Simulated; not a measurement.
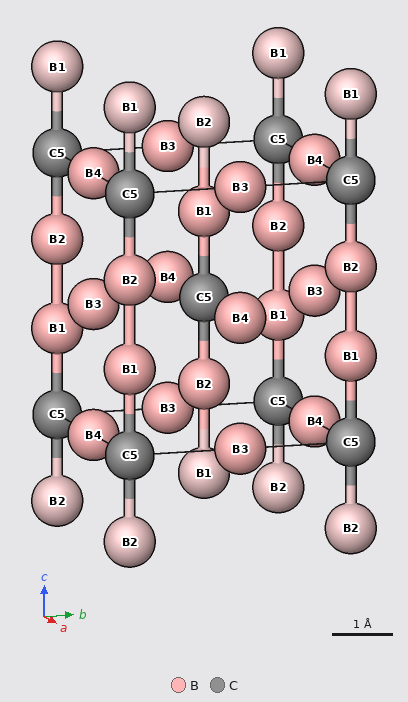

**Figure 1.** The input geometry (ball-and-stick view of the cell 2 times as large as that of the calculation, set on its symmetry axes, seen slightly off an axis; neighbours outside the cell are drawn fainter; atoms are numbered from 1 in the order of the input).

**Geometry relaxation, with input and output: B$_{4}$C (part 1 of 2)**

B$_{4}$C (5 atoms in the cell), computed with DFT, PBE, plane waves, PAW, no spin polarisation.

The structure was made by swapping elements on the sites of another compound; it need not be a known phase. Some settings of this run were made unusual or wrong on purpose. Figures and captions count atoms from 1; the log counts them from 0 in places.

Input
```yaml
crystal:
  lattice:
    - [-1.9463071796, 1.9463071796, 2.2277571585]
    - [1.9463071796, -1.9463071796, 2.2277571585]
    - [1.9463071796, 1.9463071796, -2.2277571585]
  atoms:
    - { symbol: B, position: [0.3296160457, 0.3296160457, 0.0] }
    - { symbol: B, position: [0.6703839543, 0.6703839543, 0.0] }
    - { symbol: B, position: [0.5, 0.0, 0.5] }
    - { symbol: B, position: [0.0, 0.5, 0.5] }
    - { symbol: C, position: [0.0, 0.0, 0.0] }
basis:
  ecutwfc: 420
kpoints:
  mp_grid: { grid: [1, 1, 1] }
hamiltonian:
  xc: pbe
scf:
  occupations: { method: gaussian, width: 0.1 }
  max_iter: 80
output:
  forces: true
  eigenvalues: true
  stress: true
relax:
  adjacent_minimum: "off"
  f_tol: 0.01
  max_steps: 80
  cell: { stress_tol: 0.05 }
```

Launched with:
```bash
dft run input.yaml --threads 1 --pin off --max-ram 2560MiB --backend cpu --events-out ev --progress --plain --runs-dir out
```

The program's output
```
The last accepted step is kept in [file] (removed where the run ends without a failure and the disk answers)
Engine: dft, aarch64-unknown-linux-gnu
Pseudopotentials: kind: paw
Pseudopotential: B, paw, valence charge 3, recommended cutoff 420 eV (normal), B.paw
Pseudopotential: C, paw, valence charge 4, recommended cutoff 420 eV (normal), C.paw
Functional definition: PBE
  parameter kappa = 0.804
  parameter beta = 0.06672455060314922
  exchange = pbe_x(kappa = kappa, mu = beta*pi^2/3)
  correlation = pbe_c(beta = beta)
Crystal: 5 atoms, lattice volume = 33.756 Å³
Basis set: ecut = 420 eV, 635 PW (Γ), exchange–correlation on 48×48×48 points (8 copies of the dense FFT grid, shifted against one another)
Bands: 13, of which v1, the nominal top of the filled ones, is band 8 counted from 1 (7 counted from 0)
Symmetry: 16 space group operations
Space group: I4/mmm (ITA 139), of the structure as read, at distance tolerance 3.2e-5 Å
k-points: 1
Non-local potential: B, projectors of the file, l = 0: 2, l = 1: 2, l = 2: 1
Non-local potential: C, projectors of the file, l = 0: 2, l = 1: 2, l = 2: 1
PAW form: soft (Blöchl's): semilocal exchange-correlation on the pseudo side does not see the compensation charge
PAW one-centre angular grid: B, 110 points (default); XC on 64 Gauss nodes
PAW one-centre angular grid: C, 110 points (default); XC on 64 Gauss nodes
Initial density: superposition of atomic densities (neutral atoms: chi_scale 0, normalization atom), corrected by the library's trained network
Initial wavefunctions: pseudopotential atomic-orbital guess
Functional: x = pbe(κ = 0.804, μ = 0.2195149727645171), c = pbe(β = 0.06672455060314922)
SCF iter   1: F=—  HF=-856.656367 eV  |F-HF|=—  |Δ(HF+E_count)|=         —  Δρ=4.81e-2  dr2=7.57e-1  ethr=1.77e-3  ⟨swp⟩=6.0  Hψ=66  notcnv=0
preconditioner: auto → none  [insulator: Δε(μ)=2.534 eV  Ē_g=8.206 eV  σ=0.100 eV  W_gap=1.00  n_scr=12 (ndim 8)  ℏωp=25.6 eV  f_vac=0.000  D(μ)=0.00/eV (n_scr^D=0)  ε∞_Penn≈10.7]
SCF iter   2: F=—  HF=-856.526882 eV  |F-HF|=—  |Δ(HF+E_count)|=   1.29e-1  Δρ=1.75e-2  dr2=7.65e-2  ethr=1.77e-3  ⟨swp⟩=2.0  Hψ=32  notcnv=0  defer=1
SCF iter   3: F=—  HF=-856.569915 eV  |F-HF|=—  |Δ(HF+E_count)|=   4.30e-2  Δρ=6.15e-3  dr2=9.15e-3  ethr=4.78e-4  ⟨swp⟩=2.0  Hψ=24  notcnv=0  defer=1
SCF iter   4: F=—  HF=-856.578625 eV  |F-HF|=—  |Δ(HF+E_count)|=   8.71e-3  Δρ=1.12e-3  dr2=2.00e-4  ethr=5.72e-5  ⟨swp⟩=2.0  Hψ=22  notcnv=0  defer=1
SCF iter   5: F=—  HF=-856.578987 eV  |F-HF|=—  |Δ(HF+E_count)|=   3.62e-4  Δρ=1.05e-4  dr2=2.10e-6  ethr=1.25e-6  ⟨swp⟩=2.0  Hψ=20  notcnv=0  defer=1
SCF iter   6: F=—  HF=-856.578980 eV  |F-HF|=—  |Δ(HF+E_count)|=   6.87e-6  Δρ=3.58e-5  dr2=5.55e-7  ethr=6.25e-10  ⟨swp⟩=10.0  Hψ=68  notcnv=0
SCF iter   7: F=-856.578980 eV  HF=-856.578980 eV  |F-HF|=7.59e-9  |Δ(HF+E_count)|=   1.32e-7  Δρ=5.99e-6  dr2=5.50e-9  ethr=6.25e-10  ⟨swp⟩=3.0  Hψ=57  notcnv=0
SCF 1 converged in 7 iterations: F = -856.578980 eV  dr2 = 5.50e-9
  greatest PAW one-centre occupation: 0.635 electrons in one spin orbital (limit 2), on the C atom at site 4 (counted from 0), in its partial waves of l = 0
relax step   1: F+E_penalty+E_count = -856.57898006 eV  Δ(F+E_penalty+E_count) = +0.000e0 eV  max|allowed force component| = 5.015e0 eV/Å  Δτ_max = 0.0000 Å  P = +7.298 GPa  Ω = 33.756 Å³  (7 SCF iters, dr2 threshold 1.00e-7 eV, accepted)
Crystal: 5 atoms, lattice volume = 34.881 Å³
Basis set: ecut = 420 eV, 651 PW (Γ), exchange–correlation on 48×48×48 points (8 copies of the dense FFT grid, shifted against one another)
Initial density: handed on by an earlier stage of this run
Initial wavefunctions: those handed on with the density
iter 1 solved again at ethr=9.34e-4 eV; its pass at ethr=3.10e-3 eV (dr2=1.49e-1 eV) is discarded
SCF iter   1: F=—  HF=-856.884814 eV  |F-HF|=—  |Δ(HF+E_count)|=         —  Δρ=2.04e-2  dr2=1.54e-1  ethr=9.34e-4  ⟨swp⟩=1.0  Hψ=86  notcnv=0
preconditioner: auto → none  [insulator: Δε(μ)=2.238 eV  Ē_g=8.043 eV  σ=0.100 eV  W_gap=1.00  n_scr=12 (ndim 8)  ℏωp=25.1 eV  f_vac=0.002  D(μ)=0.00/eV (n_scr^D=0)  ε∞_Penn≈10.8]
SCF iter   2: F=—  HF=-856.844860 eV  |F-HF|=—  |Δ(HF+E_count)|=   4.00e-2  Δρ=3.78e-3  dr2=3.80e-3  ethr=9.34e-4  ⟨swp⟩=2.0  Hψ=25  notcnv=0
SCF iter   3: F=—  HF=-856.844880 eV  |F-HF|=—  |Δ(HF+E_count)|=   2.02e-5  Δρ=2.01e-3  dr2=6.87e-4  ethr=2.38e-5  ⟨swp⟩=2.0  Hψ=26  notcnv=0
SCF iter   4: F=—  HF=-856.845266 eV  |F-HF|=—  |Δ(HF+E_count)|=   3.86e-4  Δρ=4.91e-4  dr2=6.34e-5  ethr=4.30e-6  ⟨swp⟩=2.0  Hψ=20  notcnv=0
SCF iter   5: F=—  HF=-856.845275 eV  |F-HF|=—  |Δ(HF+E_count)|=   9.37e-6  Δρ=8.83e-5  dr2=1.11e-6  ethr=3.97e-7  ⟨swp⟩=3.0  Hψ=22  notcnv=0
SCF iter   6: F=-856.845277 eV  HF=-856.845277 eV  |F-HF|=1.60e-8  |Δ(HF+E_count)|=   1.98e-6  Δρ=7.19e-6  dr2=9.75e-9  ethr=3.12e-9  ⟨swp⟩=7.0  Hψ=60  notcnv=0
SCF 2 converged in 6 iterations: F = -856.845277 eV  dr2 = 9.75e-9
  greatest PAW one-centre occupation: 0.619 electrons in one spin orbital (limit 2), on the C atom at site 4 (counted from 0), in its partial waves of l = 0
relax step   2: F+E_penalty+E_count = -856.84527701 eV  Δ(F+E_penalty+E_count) = -2.663e-1 eV  max|allowed force component| = 1.255e0 eV/Å  Δτ_max = 0.0357 Å  P = +0.607 GPa  Ω = 34.881 Å³  energy of the carried Pulay correction = -3.179e-3 eV  (6 SCF iters, dr2 threshold 5.00e-7 eV, accepted)
Crystal: 5 atoms, lattice volume = 34.781 Å³
iter 1 solved again at ethr=1.11e-4 eV; its pass at ethr=3.10e-3 eV (dr2=1.77e-2 eV) is discarded
SCF iter   1: F=—  HF=-856.885685 eV  |F-HF|=—  |Δ(HF+E_count)|=         —  Δρ=7.25e-3  dr2=1.83e-2  ethr=1.11e-4  ⟨swp⟩=1.0  Hψ=83  notcnv=0
preconditioner: auto → none  [insulator: Δε(μ)=2.426 eV  Ē_g=8.105 eV  σ=0.100 eV  W_gap=1.00  n_scr=12 (ndim 8)  ℏωp=25.2 eV  f_vac=0.000  D(μ)=0.00/eV (n_scr^D=0)  ε∞_Penn≈10.7]
SCF iter   2: F=—  HF=-856.880806 eV  |F-HF|=—  |Δ(HF+E_count)|=   4.88e-3  Δρ=1.56e-3  dr2=4.75e-4  ethr=1.11e-4  ⟨swp⟩=2.0  Hψ=19  notcnv=0
SCF iter   3: F=—  HF=-856.880733 eV  |F-HF|=—  |Δ(HF+E_count)|=   7.37e-5  Δρ=7.35e-4  dr2=7.00e-5  ethr=2.97e-6  ⟨swp⟩=2.0  Hψ=17  notcnv=0
SCF iter   4: F=—  HF=-856.880744 eV  |F-HF|=—  |Δ(HF+E_count)|=   1.08e-5  Δρ=2.24e-4  dr2=6.84e-6  ethr=4.37e-7  ⟨swp⟩=2.0  Hψ=18  notcnv=0
iter 5 did not close the SCF: its close was put off for the readings that it lacked (scf_convergence_deferred on its scf_iter line)
SCF iter   5: F=-856.880745 eV  HF=-856.880745 eV  |F-HF|=7.03e-9  |Δ(HF+E_count)|=   1.06e-6  Δρ=3.21e-5  dr2=1.61e-7  ethr=4.27e-8  ⟨swp⟩=2.0  Hψ=20  notcnv=0
SCF iter   6: F=-856.880745 eV  HF=-856.880745 eV  |F-HF|=1.26e-9  |Δ(HF+E_count)|=   2.11e-8  Δρ=4.11e-6  dr2=3.99e-9  ethr=1.01e-9  ⟨swp⟩=2.0  Hψ=43  notcnv=0
SCF 3 converged in 6 iterations: F = -856.880745 eV  dr2 = 3.99e-9
  greatest PAW one-centre occupation: 0.610 electrons in one spin orbital (limit 2), on the C atom at site 4 (counted from 0), in its partial waves of l = 0
relax step   3: F+E_penalty+E_count = -856.88074463 eV  Δ(F+E_penalty+E_count) = -3.547e-2 eV  max|allowed force component| = 5.425e-2 eV/Å  Δτ_max = 0.0125 Å  P = +0.032 GPa  Ω = 34.781 Å³  energy of the carried Pulay correction = -2.900e-3 eV  (6 SCF iters, dr2 threshold 5.00e-7 eV, accepted)
Crystal: 5 atoms, lattice volume = 34.746 Å³
Basis set: ecut = 420 eV, 667 PW (Γ), exchange–correlation on 48×48×48 points (8 copies of the dense FFT grid, shifted against one another)
iter 1 solved again at ethr=5.87e-7 eV; its pass at ethr=3.10e-3 eV (dr2=9.39e-5 eV) is discarded
SCF iter   1: F=—  HF=-856.881588 eV  |F-HF|=—  |Δ(HF+E_count)|=         —  Δρ=5.76e-4  dr2=9.54e-5  ethr=5.87e-7  ⟨swp⟩=3.0  Hψ=87  notcnv=0
preconditioner: auto → none  [insulator: Δε(μ)=2.487 eV  Ē_g=8.127 eV  σ=0.100 eV  W_gap=1.00  n_scr=12 (ndim 8)  ℏωp=25.2 eV  f_vac=0.000  D(μ)=0.00/eV (n_scr^D=0)  ε∞_Penn≈10.6]
SCF iter   2: F=—  HF=-856.881561 eV  |F-HF|=—  |Δ(HF+E_count)|=   2.71e-5  Δρ=1.97e-4  dr2=6.20e-6  ethr=5.87e-7  ⟨swp⟩=2.0  Hψ=17  notcnv=0
SCF iter   3: F=—  HF=-856.881562 eV  |F-HF|=—  |Δ(HF+E_count)|=   1.04e-6  Δρ=8.21e-5  dr2=8.46e-7  ethr=3.88e-8  ⟨swp⟩=3.0  Hψ=24  notcnv=0
iter 4 did not close the SCF: its close was put off for the readings that it lacked (scf_convergence_deferred on its scf_iter line)
SCF iter   4: F=-856.881562 eV  HF=-856.881562 eV  |F-HF|=1.57e-8  |Δ(HF+E_count)|=   5.40e-7  Δρ=1.15e-5  dr2=1.94e-8  ethr=5.29e-9  ⟨swp⟩=3.0  Hψ=21  notcnv=0
iter 5 did not close the SCF: its close was put off for the readings that it lacked (scf_convergence_deferred on its scf_iter line)
SCF iter   5: F=-856.881562 eV  HF=-856.881562 eV  |F-HF|=1.72e-9  |Δ(HF+E_count)|=   1.92e-8  Δρ=2.48e-6  dr2=2.57e-9  ethr=1.21e-10  ⟨swp⟩=2.0  Hψ=20  notcnv=0
SCF iter   6: F=-856.881562 eV  HF=-856.881562 eV  |F-HF|=4.08e-11  |Δ(HF+E_count)|=  6.43e-10  Δρ=5.78e-7  dr2=5.30e-11  ethr=1.61e-11  ⟨swp⟩=2.0  Hψ=35  notcnv=0
SCF 4 converged in 6 iterations: F = -856.881562 eV  dr2 = 5.30e-11
  greatest PAW one-centre occupation: 0.609 electrons in one spin orbital (limit 2), on the C atom at site 4 (counted from 0), in its partial waves of l = 0
relax step   4: F+E_penalty+E_count = -856.88156218 eV  Δ(F+E_penalty+E_count) = -8.176e-4 eV  max|allowed force component| = 1.331e-2 eV/Å  Δτ_max = 0.0008 Å  P = +0.022 GPa  Ω = 34.746 Å³  energy of the carried Pulay correction = -2.800e-3 eV  (6 SCF iters, dr2 threshold 5.00e-7 eV, accepted)
Crystal: 5 atoms, lattice volume = 34.749 Å³
iter 1 solved again at ethr=1.14e-8 eV; its pass at ethr=3.10e-3 eV (dr2=1.82e-6 eV) is discarded
SCF iter   1: F=—  HF=-856.881563 eV  |F-HF|=—  |Δ(HF+E_count)|=         —  Δρ=6.76e-5  dr2=1.65e-6  ethr=1.14e-8  ⟨swp⟩=1.0  Hψ=73  notcnv=0
preconditioner: auto → none  [insulator: Δε(μ)=2.485 eV  Ē_g=8.129 eV  σ=0.100 eV  W_gap=1.00  n_scr=12 (ndim 8)  ℏωp=25.2 eV  f_vac=0.000  D(μ)=0.00/eV (n_scr^D=0)  ε∞_Penn≈10.6]
SCF iter   2: F=—  HF=-856.881556 eV  |F-HF|=—  |Δ(HF+E_count)|=   7.35e-6  Δρ=1.18e-5  dr2=3.16e-8  ethr=1.03e-8  ⟨swp⟩=2.0  Hψ=19  notcnv=0
iter 3 did not close the SCF: its close was put off for the readings that it lacked (scf_convergence_deferred on its scf_iter line)
SCF iter   3: F=-856.881556 eV  HF=-856.881556 eV  |F-HF|=2.39e-9  |Δ(HF+E_count)|=   1.87e-9  Δρ=6.16e-6  dr2=5.94e-9  ethr=1.97e-10  ⟨swp⟩=3.0  Hψ=21  notcnv=0
iter 4 did not close the SCF: its close was put off for the readings that it lacked (scf_convergence_deferred on its scf_iter line)
SCF iter   4: F=-856.881556 eV  HF=-856.881556 eV  |F-HF|=4.06e-11  |Δ(HF+E_count)|=   2.61e-9  Δρ=2.03e-6  dr2=8.28e-10  ethr=3.71e-11  ⟨swp⟩=2.0  Hψ=21  notcnv=0
iter 5 did not close the SCF: its close was put off for the readings that it lacked (scf_convergence_deferred on its scf_iter line)
SCF iter   5: F=-856.881556 eV  HF=-856.881556 eV  |F-HF|=1.69e-11  |Δ(HF+E_count)|=  1.70e-10  Δρ=3.70e-7  dr2=2.02e-11  ethr=5.17e-12  ⟨swp⟩=3.0  Hψ=22  notcnv=0
SCF iter   6: F=-856.881556 eV  HF=-856.881556 eV  |F-HF|=2.27e-13  |Δ(HF+E_count)|=  1.76e-11  Δρ=4.18e-8  dr2=2.95e-13  ethr=1.00e-12  ⟨swp⟩=1.0  Hψ=30  notcnv=0
SCF 5 converged in 6 iterations: F = -856.881556 eV  dr2 = 2.95e-13
relax step   5: F+E_penalty+E_count = -856.88155584 eV  Δ(F+E_penalty+E_count) = +6.338e-6 eV  max|allowed force component| = 1.207e-3 eV/Å  Δτ_max = 0.0001 Å  P = +0.008 GPa  Ω = 34.749 Å³  energy of the carried Pulay correction = -2.809e-3 eV  (6 SCF iters, dr2 threshold 1.11e-8 eV, accepted)
Initial wavefunctions: pseudopotential atomic-orbital guess (no wavefunctions were taken with the density)
iter 1 solved again at ethr=8.54e-8 eV; its pass at ethr=3.10e-3 eV (dr2=1.37e-5 eV) is discarded
SCF iter   1: F=—  HF=-856.885186 eV  |F-HF|=—  |Δ(HF+E_count)|=         —  Δρ=3.52e-4  dr2=4.14e-6  ethr=8.54e-8  ⟨swp⟩=3.0  Hψ=112  notcnv=0
preconditioner: auto → none  [insulator: Δε(μ)=2.486 eV  Ē_g=8.129 eV  σ=0.100 eV  W_gap=1.00  n_scr=12 (ndim 8)  ℏωp=25.2 eV  f_vac=0.000  D(μ)=0.00/eV (n_scr^D=0)  ε∞_Penn≈10.6]
SCF iter   2: F=—  HF=-856.885198 eV  |F-HF|=—  |Δ(HF+E_count)|=   1.27e-5  Δρ=1.79e-4  dr2=1.05e-6  ethr=2.59e-8  ⟨swp⟩=2.0  Hψ=14  notcnv=0
SCF iter   3: F=—  HF=-856.885197 eV  |F-HF|=—  |Δ(HF+E_count)|=   1.12e-6  Δρ=1.05e-5  dr2=3.95e-8  ethr=6.56e-9  ⟨swp⟩=2.0  Hψ=21  notcnv=0
SCF iter   4: F=—  HF=-856.885197 eV  |F-HF|=—  |Δ(HF+E_count)|=   6.15e-9  Δρ=2.14e-6  dr2=6.11e-10  ethr=2.47e-10  ⟨swp⟩=2.0  Hψ=19  notcnv=0
iter 5 did not close the SCF: its close was put off for the readings that it lacked (scf_convergence_deferred on its scf_iter line)
SCF iter   5: F=-856.885197 eV  HF=-856.885197 eV  |F-HF|=6.82e-12  |Δ(HF+E_count)|=  6.11e-10  Δρ=3.62e-7  dr2=3.04e-11  ethr=3.82e-12  ⟨swp⟩=2.0  Hψ=21  notcnv=0
SCF iter   6: F=-856.885197 eV  HF=-856.885197 eV  |F-HF|=1.59e-12  |Δ(HF+E_count)|=  6.82e-12  Δρ=1.10e-7  dr2=3.95e-12  ethr=1.00e-12  ⟨swp⟩=3.0  Hψ=45  notcnv=0
SCF 6 converged in 6 iterations: F = -856.885197 eV  dr2 = 3.95e-12
relax step   6: F+E_penalty+E_count = -856.88519721 eV  Δ(F+E_penalty+E_count) = -3.641e-3 eV  max|allowed force component| = 5.955e-4 eV/Å  Δτ_max = 0.0000 Å  P = +0.144 GPa  Ω = 34.749 Å³  stress off target by 3.33e-1 GPa  SCF on the basis re-selected at this cell (its energy is not comparable with the rows above)  (6 SCF iters)
basis re-selected at this cell: Δ(F+E_penalty+E_count) = -3.641e-3 eV, ΔP = +0.137 GPa vs the last step (what re-selecting the basis moved, of the pressure what is left beyond the Pulay correction that the steps carried, after the strain that the cell walked since its last selection, with what the two solves' SCF thresholds leave and, on support functions, any second-order correction that the steps lacked; it is no measure of the basis error at this ecutwfc). This SCF's stress stands 3.33e-1 GPa from its target on what of the cell is left free (relax.cell.stress_tol is 5.00e-2 GPa) and its largest allowed force component is 5.96e-4 eV/Å (relax.f_tol is 1.00e-2 eV/Å): not within both, so this SCF does not close the relaxation
Crystal: 5 atoms, lattice volume = 34.760 Å³
iter 1 solved again at ethr=1.81e-8 eV; its pass at ethr=3.10e-3 eV (dr2=2.90e-6 eV) is discarded
```

The run behind this (5 atoms in its input) took 2.8 s (wall time) on one thread of Arm Neoverse V2, with a peak memory of 0.24 GiB. The host was shared, and the program was a development build.
